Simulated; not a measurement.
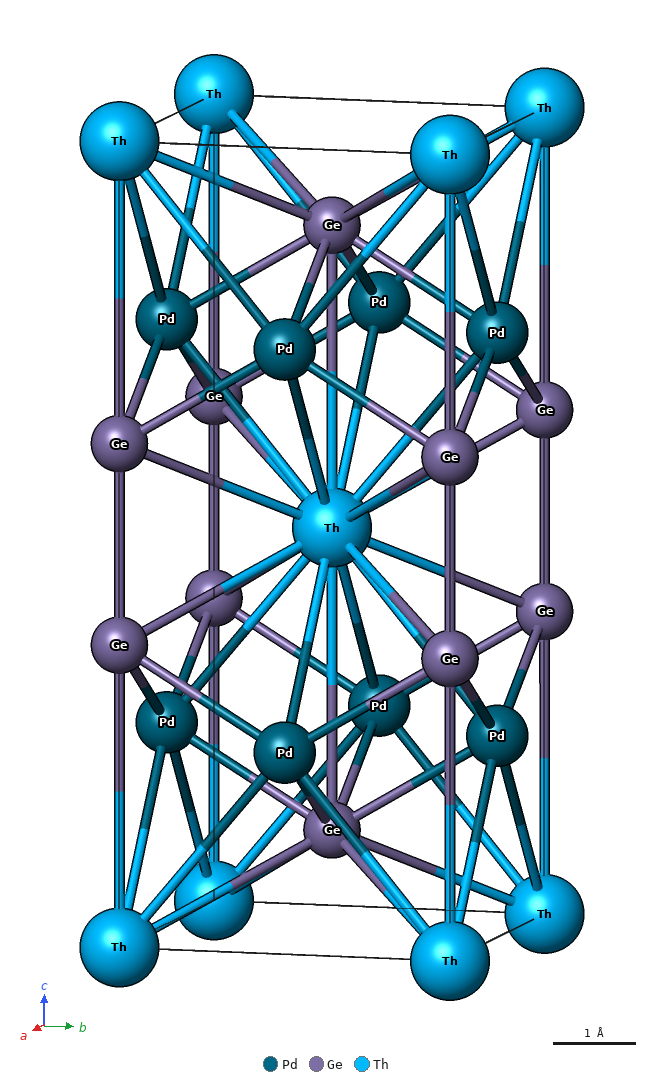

Drawn in the ball-and-stick manner and seen slightly off an axis. Atoms at the boundary of the conventional unit cell (the box) are drawn once for each face, edge or corner they touch. Cell: a = 4.20 Å, b = 4.20 Å, c = 9.96 Å, α = 90.00°, β = 90.00°, γ = 90.00°.

About the cell: it is a generated cell, made by putting these elements into a known structure type (the compound may or may not exist in this form), and it is unrelaxed. A calculation with the program used it as input.

> Summary of the structure:

The stoichiometry is ThGe₂Pd₂. Space group I4/mmm (No. 139), lattice body-centred tetragonal. It adopts the structure known as ThCr₂Si₂ type. The cell has 10 atoms, namely 2 Th, 4 Ge, 4 Pd. Ge is surrounded by five Th, four Pd and one Ge (about 3.2 to 3.7 Å to Th, 2.4 Å to Pd, 2.5 Å to Ge). Th is linked to ten Ge and eight Pd (about 3.2 to 3.7 Å to Ge, 3.3 Å to Pd). Some metal-metal contacts may not be counted. The bonds build a three-dimensional framework.

Level of theory and settings: DFT, PAW plane waves, r2SCAN, spin-orbit, a plane-wave cutoff of 500 eV, k-points about 0.23 Å⁻¹ apart, Fermi-Dirac smearing of 0.1 eV, no moments seeded, so the run stays non-magnetic, spinor wavefunctions.

> What is the electronic character?

No gap: in this calculation bands cross the Fermi level.

> How charged are the atoms, by the Bader scheme?

Th +1.86 e; Ge -0.23 e; Pd -0.70 e.

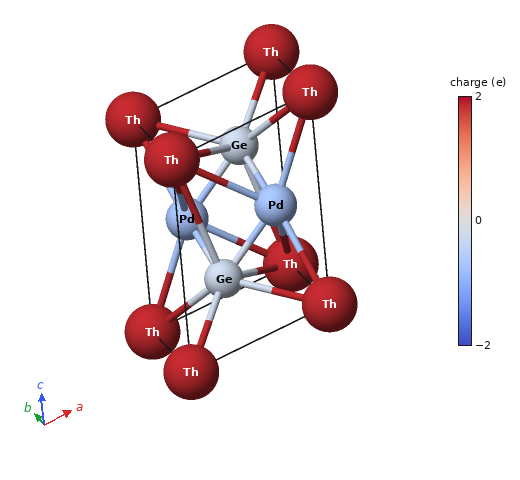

The atoms coloured by those charges. The run's cell of 5 atoms is drawn, so axes and origin can differ from the first picture.

> Is the structure relaxed at this level of theory?

No. The largest force is 1.13 eV/Å, on Ge. The pressure is 13.3 GPa, so the cell would expand.

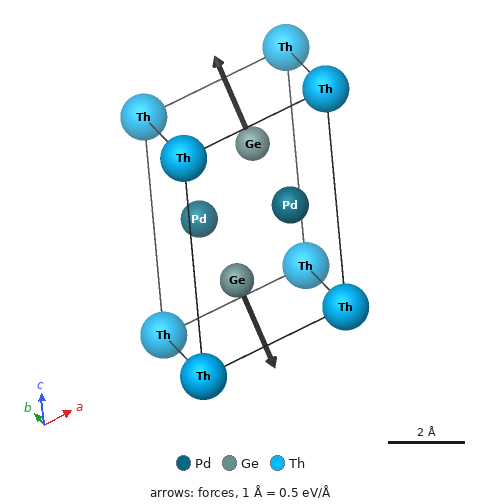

The forces as arrows. The run's cell of 5 atoms is drawn, so axes and origin can differ from the first picture.

The run behind this (5 atoms in its input) took 2.2 min of wall time on 2 threads (processor not recorded). The program was a development build.
